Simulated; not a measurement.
System: KInS2, space group R-3m, 4 atoms in the primitive cell, relaxed with r2SCAN; a = 3.900 Å, c = 21.856 Å (hexagonal axes). Starting point: HSE06, built-in PAW set, no spin polarisation, no spin-orbit coupling, 4×4×4 k mesh, 420 eV cutoff, fixed occupations. Many-body step: G0W0 with empty bands 360, screening cutoff 140 eV and frequency treatment contour deformation.

In HSE06 the smallest gap over these k points is 2.97 eV, with direct gaps of 3.12 eV at Γ, 3.36 eV at F and 4.15 eV at (0.00, 0.00, 0.25).

What does G0W0 give?

Over the k points that were corrected, the smallest gap goes from 2.97 eV in HSE06 ((0.00, 0.00, 0.25) to Γ) to 3.44 eV in G0W0 ((0.00, 0.00, 0.25) to Γ), a change of +0.47 eV (+16 %). Counted from the valence top, the lowest empty level moves by +0.47 eV at Γ, +0.59 eV at F and +0.62 eV at (0.00, 0.00, 0.25); over the 13 points that were corrected the shifts run from +0.47 to +0.66 eV: a spread of 0.19 eV on a mean of 0.60 eV, so one scissor shift describes this level only roughly. Only two empty levels a point were corrected, so a higher one could drop under them. The quasiparticle weight (renormalisation factor) lies between 0.78 and 0.82 for the top filled and first empty levels.

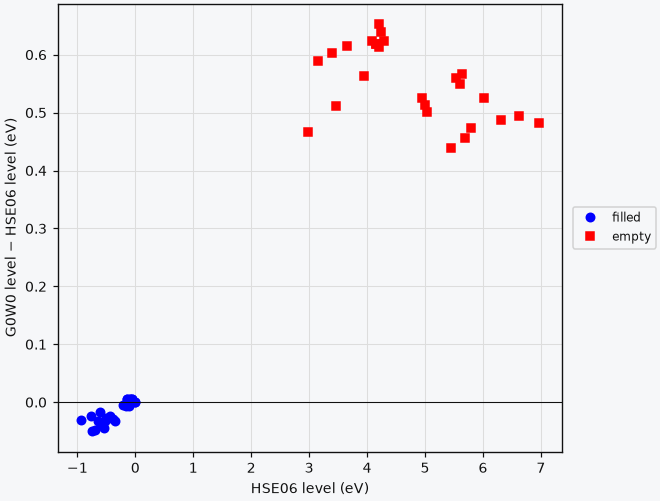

Change of each level from HSE06 to G0W0 against its HSE06 energy, both sets counted from their own valence top.

| k point | HSE06 direct gap (eV) | G0W0 direct gap (eV) |
| --- | --- | --- |
| Γ | 3.12 | 3.58 |
| F | 3.36 | 3.96 |
| (0.00, 0.00, 0.25) | 4.15 | 4.77 |

The k mesh is coarse (spacing up to 0.47 Å⁻¹), so the values aren't converged, least of all with exact exchange. The filled d shell of In makes GW gaps converge slowly, so they lie under their value at the basis limit. Spin-orbit coupling is left out, which matters for In. The PAW data sets were made with another functional. The cell was built by a generator and needn't be a form met in nature. Bands, cutoffs and mesh are finite, so these values aren't at the basis limit.

The run behind this (4 atoms in its input) took 9.7 min of wall time on 2 threads of Arm Neoverse V2, with a peak memory of 1.7 GiB. Launch command: `dft run input.yaml --threads 2 --pin off --max-ram 3686MiB --backend cpu --events-out ev --progress --plain --runs-dir out`. The host was shared, and the program was a development build.
